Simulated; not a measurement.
**Run report: RbHoSe2, single-point calculation**

- system: RbHoSe2 (R-3m, 4 atoms in the cell)
- method: DFT PBE+U, spin-orbit coupling, plane waves, PAW, Ueff = 4 eV on Ho f

The run did not end well. It belongs to a series of runs on one base structure; here: spin-orbit coupling, moments along [1, 1, 0]. Figures and captions count atoms from 1; the log counts them from 0 in places.

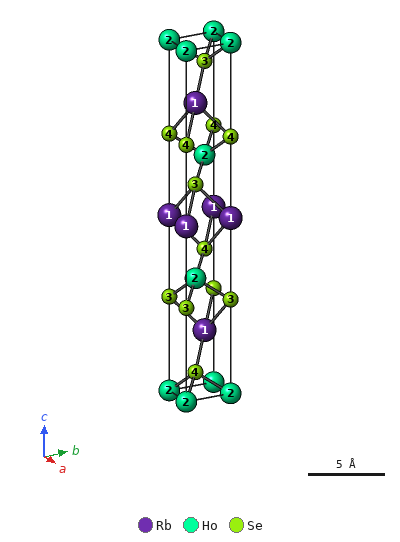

*The structure (ball-and-stick view of the cell 3 times as large as that of the calculation, set on its symmetry axes, seen slightly off an axis; atoms are numbered from 1 in the order of the input). An atom can appear more than once, as a periodic image.*

Near neighbours in the periodic cell (some may lie outside the picture): Rb has 6 Se at 3.40 Å; Ho has 6 Se at 2.87 Å; Se has 3 Ho at 2.87 Å and 3 Rb at 3.40 Å.

**What the run reported**

```csv
quantity,value
outcome,stopped at the time limit
space group (tolerance 0.01 Å),R-3m (166)
hardware,"4 threads of Arm Neoverse V1, 24 GiB of memory available, shared host"
wall time,3.9 min (CPU time 15 min)
peak memory,2.9 GiB
```

**Diagnosis**

The run was cut off by its time limit, so the output is incomplete. Warnings of the run: the SCF threshold is looser than advised for the printed stress.

**The input**
```yaml
crystal:
  lattice:
    - [2.0943796869, 1.209190676, 7.8769985225]
    - [-2.0943796869, 1.209190676, 7.8769985225]
    - [0.0, -2.418381352, 7.8769985225]
  atoms:
    - { symbol: Rb, position: [0.5, 0.5, 0.5] }
    - { symbol: Ho, position: [0.0, 0.0, 0.0], spin: 4.35, spin_axis: [1.0, 1.0, 0.0] }
    - { symbol: Se, position: [0.2676919477, 0.2676919477, 0.2676919477] }
    - { symbol: Se, position: [0.7323080523, 0.7323080523, 0.7323080523] }
basis:
  ecutwfc: 420
  ecutrho_ratio: 4
kpoints:
  mp_grid: { grid: [6, 6, 6] }
hamiltonian:
  xc: pbe
  hubbard: { sites: [{ species: Ho, l: f, u_eff: 4.0 }] }
scf:
  occupations: { method: gaussian, width: 0.05 }
  lower_state_search: "off"
  convergence: { dr2_threshold: 1.0e-09 }
output:
  forces: true
  stress: true
  eigenvalues: true
  populations: true
  hubbard: { sites: [{ species: Ho, l: f }] }
magnetization:
  noncollinear: true
  spin_orbit: true
checkpoint:
  read: start.run
  write: ck
  compress: false
  write_wavefunctions: false
  write_every: 100000
```

Command:
```bash
dft run input.yaml --threads 4 --pin off --max-ram 9216MiB --backend cpu --events-out ev --progress --plain --runs-dir out
```

**Output**
```
Warning: output.stress: scf.convergence.dr2_threshold = 1e-9 eV is looser than the 4e-10 eV advised for a printed stress (1e-10 eV for each atom of the cell: 4). What an SCF threshold leaves in a stress goes as its square root, and in the free energy as the threshold itself, and one threshold admits the most on a small cell: of the crystals measured, under no hybrid functional and no lock of the moments, on runs that ended without the residual-converged pass, on stresses that held no estimate of that error, the worst erred by over 100 MPa in a component at 1e-7 eV an atom and by under 5 at 1e-10. Set scf.convergence.dr2_threshold to 4e-10 eV or tighter. The threshold is an SCF's pass mark: one that does not reach it within its budget of iterations ends unconverged, or closes short of it on a stop that the run arms, and scf.convergence.dr2_threshold's page says what that costs each kind of run
Warning: checkpoint.read: spin treatment differs: saved collinear, current noncollinear; the saved charge density seeds this run and the saved magnetisation is carried along the axis that this deck's starting moments share; the saved density holds an absolute magnetisation of 4.0e0 μB; saved orbitals are not carried; the saved PAW projector densities are carried along that axis; the saved DFT+U occupations are carried along that axis
basis.fft_grid_basis auto: the FFT boxes are laid along the combinations [[1, 0, -1], [0, 1, -1], [0, 0, 1]] of the cell's own vectors, 4.189, 4.189 and 8.240 Å long. The dense box has 30×30×60 points. Along the cell's own vectors, as sized, it would have 60×60×60, 4.00 times as many. basis.fft_grid_basis: typed keeps the cell's own vectors: state it where this run's energies or levels are differenced outside the engine with another run's, or held beside a run that keeps those vectors.
Rb: projections on atomic orbitals take those of the free atom [Ar 3d10] 4s2 4p6 5s1, of charge +0.00 (hamiltonian.pseudopotentials.projection_atoms); the dataset's partial waves leave at most 8.4e-9 of an orbital's norm unspanned inside its sphere
Ho: projections on atomic orbitals take those of the free atom [Kr 4d10] 4f11 5s2 5p6 5d0 6s2, of charge +0.00 (hamiltonian.pseudopotentials.projection_atoms); the dataset's partial waves leave at most 4.4e-4 of an orbital's norm unspanned inside its sphere
Se: projections on atomic orbitals take those of the free atom [Ar] 3d10 4s2 4p4, of charge +0.00 (hamiltonian.pseudopotentials.projection_atoms); the dataset's partial waves leave at most 1.8e-9 of an orbital's norm unspanned inside its sphere
Engine: dft, aarch64-unknown-linux-gnu
Pseudopotentials: kind: paw_fr
Pseudopotential: Rb, paw_fr, valence charge 9, recommended cutoff 420 eV (normal), Rb.paw#standard-fr
Pseudopotential: Ho, paw_fr, valence charge 21, recommended cutoff 420 eV (normal), Ho.paw#standard-fr
Pseudopotential: Se, paw_fr, valence charge 16, recommended cutoff 420 eV (normal), Se.paw#standard-fr
Functional definition: PBE
  parameter kappa = 0.804
  parameter beta = 0.06672455060314922
  exchange = pbe_x(kappa = kappa, mu = beta*pi^2/3)
  correlation = pbe_c(beta = beta)
Crystal: 4 atoms, lattice volume = 119.691 Å³
Basis set: ecut = 420 eV, 2289 PW (Γ), FFT grids on a1−a3, a2−a3, a3, exchange–correlation on 60×60×120 points (8 copies of the dense FFT grid, shifted against one another)
Bands: 76, of which v1, the nominal top of the filled ones, is band 62 counted from 1 (61 counted from 0)
Symmetry: 2 space group operations
Magnetic group: BNS 2.4 (UNI 4), of the structure as read, at distance tolerance 4.9e-5 Å
k-points: 112 of 216
Projection manifold: j_resolved (fully-relativistic pseudo-atomic orbitals)
Non-local potential: Rb, projectors of the file, l = 0: 3, l = 1: 4, l = 2: 4
Non-local potential: Ho, projectors of the file, l = 0: 3, l = 1: 4, l = 2: 4, l = 3: 6
Non-local potential: Se, projectors of the file, l = 0: 2, l = 1: 4, l = 2: 6, l = 3: 2
PAW form: soft (Blöchl's): semilocal exchange-correlation on the pseudo side does not see the compensation charge
PAW one-centre angular grid: Rb, 110 points (default); XC on 64 Gauss nodes
PAW one-centre angular grid: Ho, 590 points (default); XC on 64 Gauss nodes
PAW one-centre angular grid: Se, 590 points (default); XC on 96 Gauss nodes
Initial density: read from a saved state, or passed on in memory by an earlier SCF of this step, an earlier step, the calling program or the single point that the run made first
Starting moments: Σ|m| = 4.35 μB on 1 of 4 sites; this step starts from the density that it was given
Initial wavefunctions: pseudopotential atomic-orbital guess
Functional: x = pbe(κ = 0.804, μ = 0.2195149727645171), c = pbe(β = 0.06672455060314922)
iter 1 solved again at ethr=1.94e-6 eV; its pass at ethr=3.10e-3 eV (dr2=1.20e-3 eV) is discarded
SCF iter   1: F=—  HF=-25544.738635 eV  |F-HF|=—  |Δ(HF+E_count)|=         —  Δρ=1.93e-3  dr2=1.14e-3  dr2_m=2.13e-3  ethr=1.94e-6  |M|=3.97e0 ∫|m|=4.00e0 μB  |m|>n=0.0e0 m-floor=0.0e0 τ_xc=1.9e-16 mc-row=0.0e0  β_m=0.30  ⟨swp⟩=3.1  Hψ=63350  notcnv=0
preconditioner: auto → Resta (q_TF=auto, 2.445 Å⁻¹)  ε∞=5.4  [insulator: Δε(μ)=0.896 eV  Ē_g=9.147 eV  σ=0.050 eV  W_gap=1.00  n_scr=30 (ndim 8)  ℏωp=19.2 eV  f_vac=0.087  D(μ)=0.00/eV (n_scr^D=0)  ε∞_Penn≈5.4]
spin=Noncollinear: Resta preconditioning applied to the charge; magnetization (m_x, m_y, m_z) channels mix plain (no charge-response kernel on spin).
SCF iter   2: F=—  HF=-25544.790862 eV  |F-HF|=—  |Δ(HF+E_count)|=   5.22e-2  Δρ=1.98e-3  dr2=1.01e-3  dr2_m=2.43e-3  ethr=1.84e-6  |M|=3.96e0 ∫|m|=3.99e0 μB  |m|>n=0.0e0 m-floor=0.0e0 τ_xc=6.2e-4 mc-row=0.0e0  β_m=0.28  ⟨swp⟩=2.0  Hψ=15904  notcnv=0
SCF iter   3: F=—  HF=-25544.928416 eV  |F-HF|=—  |Δ(HF+E_count)|=   1.38e-1  Δρ=1.99e-3  dr2=3.03e-3  dr2_m=2.28e-3  ethr=1.62e-6  |M|=3.92e0 ∫|m|=3.95e0 μB  |m|>n=0.0e0 m-floor=0.0e0 τ_xc=2.5e-3 mc-row=0.0e0  β_m=0.38  ⟨swp⟩=3.0  Hψ=18400  notcnv=0
SCF iter   4: F=—  HF=-25545.017591 eV  |F-HF|=—  |Δ(HF+E_count)|=   8.92e-2  Δρ=4.07e-3  dr2=6.30e-4  dr2_m=9.14e-3  ethr=1.62e-6  |M|=3.83e0 ∫|m|=3.87e0 μB  |m|>n=0.0e0 m-floor=0.0e0 τ_xc=4.9e-3 mc-row=0.0e0  β_m=0.76  ⟨swp⟩=3.0  Hψ=20416  notcnv=0  defer=355
SCF iter   5: F=—  HF=-25545.029437 eV  |F-HF|=—  |Δ(HF+E_count)|=   1.18e-2  Δρ=3.14e-3  dr2=4.90e-4  dr2_m=5.44e-3  ethr=1.02e-6  |M|=3.81e0 ∫|m|=3.85e0 μB  |m|>n=0.0e0 m-floor=0.0e0 τ_xc=5.1e-3 mc-row=0.0e0  β_m=0.88  ⟨swp⟩=2.4  Hψ=14966  notcnv=0  defer=355
SCF iter   6: F=—  HF=-25545.041756 eV  |F-HF|=—  |Δ(HF+E_count)|=   1.23e-2  Δρ=1.65e-3  dr2=7.88e-5  dr2_m=1.50e-3  ethr=7.91e-7  |M|=3.77e0 ∫|m|=3.81e0 μB  |m|>n=0.0e0 m-floor=0.0e0 τ_xc=5.7e-3 mc-row=0.0e0  β_m=0.94  ⟨swp⟩=3.0  Hψ=15680  notcnv=0  defer=355
SCF iter   7: F=—  HF=-25545.045107 eV  |F-HF|=—  |Δ(HF+E_count)|=   3.35e-3  Δρ=5.86e-4  dr2=3.97e-4  dr2_m=1.10e-5  ethr=1.27e-7  |M|=3.77e0 ∫|m|=3.80e0 μB  |m|>n=0.0e0 m-floor=0.0e0 τ_xc=5.7e-3 mc-row=0.0e0  β_m=0.97  ⟨swp⟩=3.1  Hψ=17856  notcnv=0  defer=355
SCF iter   8: F=—  HF=-25545.045361 eV  |F-HF|=—  |Δ(HF+E_count)|=   2.54e-4  Δρ=2.80e-4  dr2=4.59e-6  dr2_m=4.28e-5  ethr=1.27e-7  |M|=3.77e0 ∫|m|=3.80e0 μB  |m|>n=0.0e0 m-floor=0.0e0 τ_xc=5.7e-3 mc-row=0.0e0  β_m=0.98  ⟨swp⟩=2.5  Hψ=19005  notcnv=0  defer=482
SCF iter   9: F=—  HF=-25545.045005 eV  |F-HF|=—  |Δ(HF+E_count)|=         —  Δρ=2.59e-4  dr2=1.43e-5  dr2_m=2.32e-5  ethr=7.41e-9  |M|=3.77e0 ∫|m|=3.80e0 μB  |m|>n=0.0e0 m-floor=0.0e0 τ_xc=5.7e-3 mc-row=0.0e0  β_m=0.98  ⟨swp⟩=4.8  Hψ=24649  notcnv=0  defer=495
SCF iter  10: F=—  HF=-25545.045533 eV  |F-HF|=—  |Δ(HF+E_count)|=   5.28e-4  Δρ=1.15e-4  dr2=1.08e-5  dr2_m=1.93e-6  ethr=7.41e-9  |M|=3.77e0 ∫|m|=3.80e0 μB  |m|>n=0.0e0 m-floor=0.0e0 τ_xc=5.7e-3 mc-row=0.0e0  β_m=0.99  ⟨swp⟩=4.4  Hψ=23060  notcnv=0  defer=495
SCF iter  11: F=—  HF=-25545.045750 eV  |F-HF|=—  |Δ(HF+E_count)|=   2.17e-4  Δρ=1.39e-4  dr2=1.71e-5  dr2_m=4.79e-6  ethr=7.41e-9  |M|=3.77e0 ∫|m|=3.81e0 μB  |m|>n=0.0e0 m-floor=0.0e0 τ_xc=5.7e-3 mc-row=0.0e0  β_m=1.00  ⟨swp⟩=3.1  Hψ=17807  notcnv=0  defer=495
SCF iter  12: F=—  HF=-25545.045807 eV  |F-HF|=—  |Δ(HF+E_count)|=   5.66e-5  Δρ=6.27e-5  dr2=3.90e-6  dr2_m=4.27e-7  ethr=7.41e-9  |M|=3.77e0 ∫|m|=3.81e0 μB  |m|>n=0.0e0 m-floor=0.0e0 τ_xc=5.7e-3 mc-row=0.0e0  β_m=1.00  ⟨swp⟩=2.4  Hψ=14454  notcnv=0  defer=495
SCF iter  13: F=—  HF=-25545.045837 eV  |F-HF|=—  |Δ(HF+E_count)|=   3.01e-5  Δρ=7.09e-5  dr2=5.03e-6  dr2_m=4.36e-7  ethr=6.29e-9  |M|=3.77e0 ∫|m|=3.81e0 μB  |m|>n=0.0e0 m-floor=0.0e0 τ_xc=5.7e-3 mc-row=0.0e0  β_m=1.00  ⟨swp⟩=3.0  Hψ=15173  notcnv=0  defer=495
SCF iter  14: F=—  HF=-25545.045895 eV  |F-HF|=—  |Δ(HF+E_count)|=   5.80e-5  Δρ=6.32e-5  dr2=5.47e-6  dr2_m=5.43e-7  ethr=6.29e-9  |M|=3.77e0 ∫|m|=3.81e0 μB  |m|>n=0.0e0 m-floor=0.0e0 τ_xc=5.7e-3 mc-row=0.0e0  β_m=1.00  ⟨swp⟩=3.0  Hψ=16713  notcnv=0  defer=495
SCF iter  15: F=—  HF=-25545.045946 eV  |F-HF|=—  |Δ(HF+E_count)|=   5.11e-5  Δρ=3.16e-5  dr2=5.40e-7  dr2_m=4.68e-7  ethr=6.29e-9  |M|=3.77e0 ∫|m|=3.81e0 μB  |m|>n=0.0e0 m-floor=0.0e0 τ_xc=5.7e-3 mc-row=0.0e0  β_m=1.00  ⟨swp⟩=3.0  Hψ=17301  notcnv=0  defer=495
SCF iter  16: F=—  HF=-25545.045964 eV  |F-HF|=—  |Δ(HF+E_count)|=   1.81e-5  Δρ=2.16e-5  dr2=1.65e-7  dr2_m=2.64e-7  ethr=8.71e-10  |M|=3.77e0 ∫|m|=3.81e0 μB  |m|>n=0.0e0 m-floor=0.0e0 τ_xc=5.7e-3 mc-row=0.0e0  β_m=1.00  ⟨swp⟩=3.3  Hψ=20245  notcnv=0  defer=495
SCF iter  17: F=—  HF=-25545.045975 eV  |F-HF|=—  |Δ(HF+E_count)|=   1.13e-5  Δρ=2.50e-5  dr2=5.49e-7  dr2_m=2.54e-7  ethr=2.66e-10  |M|=3.77e0 ∫|m|=3.81e0 μB  |m|>n=0.0e0 m-floor=0.0e0 τ_xc=5.7e-3 mc-row=0.0e0  β_m=1.00  ⟨swp⟩=3.5  Hψ=21545  notcnv=0  defer=495
SCF iter  18: F=—  HF=-25545.045995 eV  |F-HF|=—  |Δ(HF+E_count)|=   1.97e-5  Δρ=1.91e-5  dr2=1.78e-7  dr2_m=1.71e-7  ethr=2.66e-10  |M|=3.77e0 ∫|m|=3.81e0 μB  |m|>n=0.0e0 m-floor=0.0e0 τ_xc=5.7e-3 mc-row=0.0e0  β_m=1.00  ⟨swp⟩=4.1  Hψ=24099  notcnv=0  defer=495
SCF iter  19: F=—  HF=-25545.046003 eV  |F-HF|=—  |Δ(HF+E_count)|=   7.94e-6  Δρ=1.90e-5  dr2=1.27e-8  dr2_m=2.00e-7  ethr=2.66e-10  |M|=3.77e0 ∫|m|=3.81e0 μB  |m|>n=0.0e0 m-floor=0.0e0 τ_xc=5.7e-3 mc-row=0.0e0  β_m=1.00  ⟨swp⟩=3.9  Hψ=21778  notcnv=0  defer=495
SCF iter  20: F=—  HF=-25545.046007 eV  |F-HF|=—  |Δ(HF+E_count)|=   3.62e-6  Δρ=1.83e-5  dr2=8.04e-8  dr2_m=1.88e-7  ethr=2.05e-11  |M|=3.77e0 ∫|m|=3.81e0 μB  |m|>n=0.0e0 m-floor=0.0e0 τ_xc=5.7e-3 mc-row=0.0e0  β_m=1.00  ⟨swp⟩=3.9  Hψ=21748  notcnv=0  defer=495
SCF iter  21: F=—  HF=-25545.046011 eV  |F-HF|=—  |Δ(HF+E_count)|=   4.10e-6  Δρ=1.84e-5  dr2=4.75e-8  dr2_m=1.58e-7  ethr=2.05e-11  |M|=3.77e0 ∫|m|=3.81e0 μB  |m|>n=0.0e0 m-floor=0.0e0 τ_xc=5.7e-3 mc-row=0.0e0  β_m=1.00  ⟨swp⟩=4.0  Hψ=21996  notcnv=0  defer=495
```

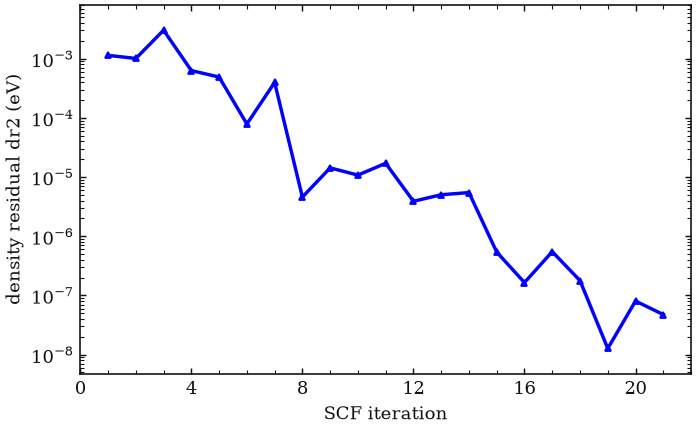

*Convergence of the self-consistent field: density residual dr2 against the SCF iteration.*

The run ended after 21 iterations.
